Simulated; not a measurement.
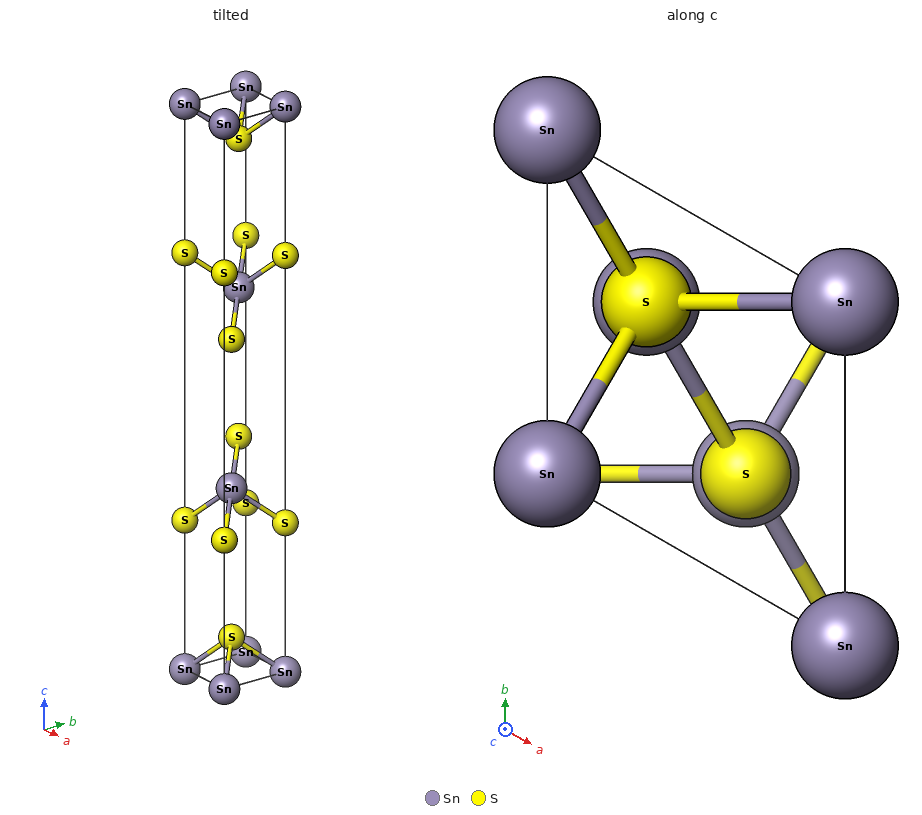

This ball-and-stick model is shown slightly off an axis and along the c axis. Atoms at the boundary of the conventional unit cell (the box) are drawn once for each face, edge or corner they touch. Cell: a = 3.70 Å, b = 3.70 Å, c = 21.15 Å, α = 90.00°, β = 90.00°, γ = 120.00°.

The structure was taken from a structure type filled with these elements by a generator (whether the compound takes this form wasn't checked). Earlier steps of the study may have refined or changed the cell and positions. A calculation with the program used it as input.

### Describe the arrangement of the atoms.

Its composition is SnS2. Space group R-3m (No. 166), lattice rhombohedral (trigonal R). Its structure type: cadmium chloride (CdCl₂) type. Counting shared atoms by their share gives 3 Sn, 6 S, or 9 atoms. The neighbours of Sn are six S in an octahedral arrangement at about 2.6 Å. Each S is bonded to three Sn in a trigonal pyramidal arrangement at about 2.6 Å. The bonds build SnS2 layers parallel to (001).

Results below were computed with DFT PBE, scalar-relativistic, plane waves, PAW; the settings were a cutoff energy of 420 eV, k-points about 0.22 Å⁻¹ apart, Gaussian smearing of 0.02 eV, no spin polarisation.

### How large a gap does the method give, if there is one?

A semiconductor at this level, with a gap of 1.48 eV, indirect.

### How are the electrons shared out in a Bader analysis?

Sn +1.55 e; S -0.78 e.

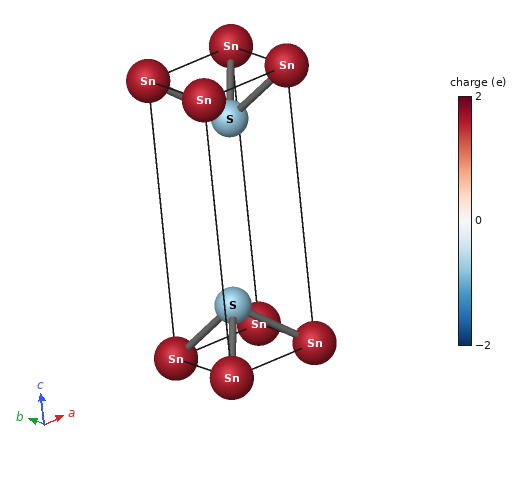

The atoms coloured by those charges. The run's cell of 3 atoms is drawn in a reduced setting, so axes and origin can differ from the first picture.

### Do the forces and the stress vanish for this geometry?

Yes. All forces vanish to within 0.01 eV/Å. The pressure is 0.0 GPa, close to zero.

Timing: the PBE single point behind this (3 atoms in its input) needed 48 s on one thread of Intel Xeon Platinum 8375C (Ice Lake), with a peak memory of 0.59 GiB. Launch command: `dft run input.yaml --threads 1 --pin off --max-ram 2048MiB --backend cpu --events-out ev --progress --plain --runs-dir out`. The host was shared, and the program was a development build.
